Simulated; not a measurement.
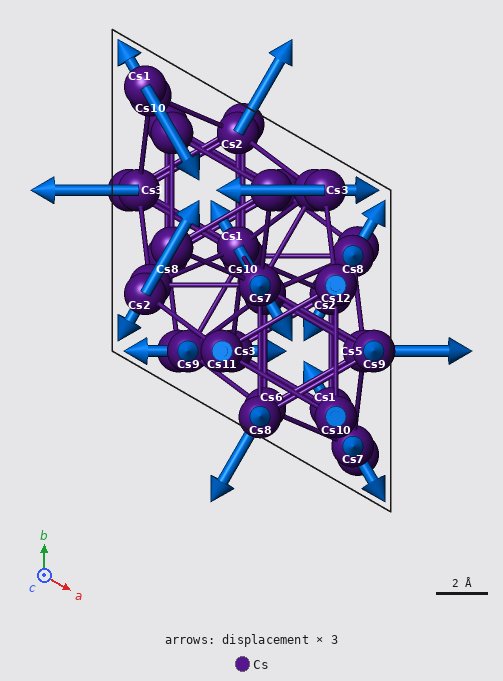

A relaxation of solid Cs (built on the alpha-boron_166 type). The starting structure is drawn; blue arrows show the displacements (the part carried along by the change of the cell is left out), magnified 3 times.

A ball-and-stick model of the conventional cell (3 times the calculation's cell), seen along the c axis. Lengths and directions refer to the drawn axes.

Case: alpha-boron type (R-3m, No. 166).

Computed with an electronic-structure code, DFT PBEsol, scalar-relativistic, plane waves, PAW. (plane-wave cutoff 420 eV; k-point mesh 6 × 6 × 6; occupations gaussian; smearing width 0.1 eV; no spin polarisation; cell and atoms relaxed; force threshold 0.01 eV/Å; at most 80 steps)

Question: What happened in the run?

Answer: The energy falls by 1.332 eV per cell of the calculation in 13 accepted moves (14 points after the start). Largest force component: 0.27 eV/Å at the start, 0.0031 eV/Å at the end. Pressure: 0.38 GPa at the start and 0.01 GPa at the end. At 1 point the geometry stayed and the basis and grid were re-selected for the new cell (energy shift of 15.8 meV per cell of the calculation at most each time). The largest moves relative to the cell, 1.45 Å, are those of Cs atoms. The volume changes by +5.3 %, with a = b 12.865 → 12.023 Å (−6.5 %), c 32.909 → 39.687 Å (+20.6 %). Among the contacts that change: Cs–Cs 8.277 → 5.226 Å, Cs–Cs 4.587 → 6.797 Å, Cs–Cs 4.709 → 5.490 Å, Cs–Cs 4.372 → 4.892 Å. Near contacts open: Cs–Cs (4.59 → 6.80 Å). Bond angles that change, for instance: Cs–Cs–Cs 58.1° → 86.1°, Cs–Cs–Cs 107.0° → 129.0°, Cs–Cs–Cs 108.6° → 91.9°. The space group stays R-3m (No. 166).

Cost: the PBEsol cell relaxation behind this (12 atoms in its input) needed 17 min (wall time) on 4 threads (processor not recorded). The program was a development build.
